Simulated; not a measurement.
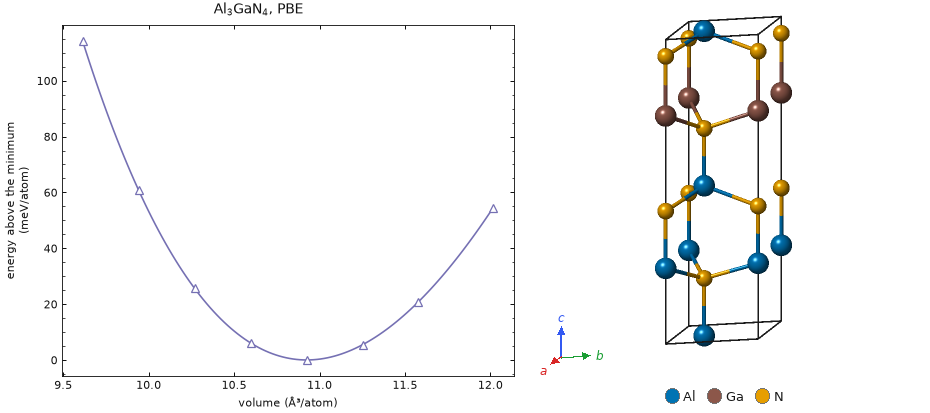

The picture above shows the energy above the minimum against volume for Al₃GaN₄, space group P3m1 (No. 156) (cell built by us, not taken from a database). The conventional cell is drawn beside the plot.

The given structure:
```cif
data_structure
_symmetry_space_group_name_H-M 'P 1'
_symmetry_Int_Tables_number 1
_cell_length_a 3.1513
_cell_length_b 3.1513
_cell_length_c 10.1617
_cell_angle_alpha 90.000
_cell_angle_beta 90.000
_cell_angle_gamma 120.000
_cell_volume 87.39
loop_
_atom_site_label
_atom_site_type_symbol
_atom_site_fract_x
_atom_site_fract_y
_atom_site_fract_z
_atom_site_occupancy
Al1 Al 0.66667 0.33333 0.00221 1
Al2 Al 0.66667 0.33333 0.49473 1
Al3 Al 0.00000 0.00000 0.24866 1
Ga1 Ga 0.00000 0.00000 0.74939 1
N1 N 0.66667 0.33333 0.19042 1
N2 N 0.66667 0.33333 0.68286 1
N3 N 0.00000 0.00000 0.43675 1
N4 N 0.00000 0.00000 0.94499 1
```

Calculation: third-order Birch-Murnaghan fit to density functional energies at scaled volumes of the given relaxed cell, shape and atoms relaxed at each volume (as far as symmetry leaves them free); energies count from the fitted minimum; plane waves with PAW datasets, Γ-centred k mesh. Level: PBE, no spin polarisation.

| setting | value |
| --- | --- |
| wave cutoff | 420 eV |
| k mesh | 12×12×4 |
| occupations | Gaussian |
| smearing width | 0.02 eV |

From this curve and the settings, what does the calculation give for the pressure and gap on the k mesh at the same points?

The pressure falls from 31.03 GPa at volume 9.613 Å³/atom to −14.77 GPa at 12.016 Å³/atom, and changes sign near 10.92 Å³/atom. The gap on the k mesh stays open and runs from 4.107 eV at volume 9.613 Å³/atom to 2.487 eV at 12.016 Å³/atom.

| volume (Å³/atom) | pressure (GPa) | gap on the k mesh (eV) |
| --- | --- | --- |
| 9.613 | 31.03 | 4.107 |
| 9.941 | 21.44 | 3.858 |
| 10.269 | 13.19 | 3.619 |
| 10.596 | 6.10 | 3.389 |
| 10.924 | 0.01 | 3.169 |
| 11.252 | −5.23 | 2.953 |
| 11.579 | −9.74 | 2.749 |
| 12.016 | −14.77 | 2.487 |

Wall-clock times with 8 atoms in the input, where recorded: PBE cell relaxation, 9.6 s; PBE fixed-volume relaxation (7 runs), 12 to 19 s each. They ran on 4 threads of Arm Neoverse V2. Launch command: `dft run input.yaml --threads 4 --pin off --max-ram 8192MiB --backend cpu --events-out ev --progress --plain --runs-dir out`. This isn't a like-for-like benchmark. The hosts were shared with other jobs. The program was a development build.
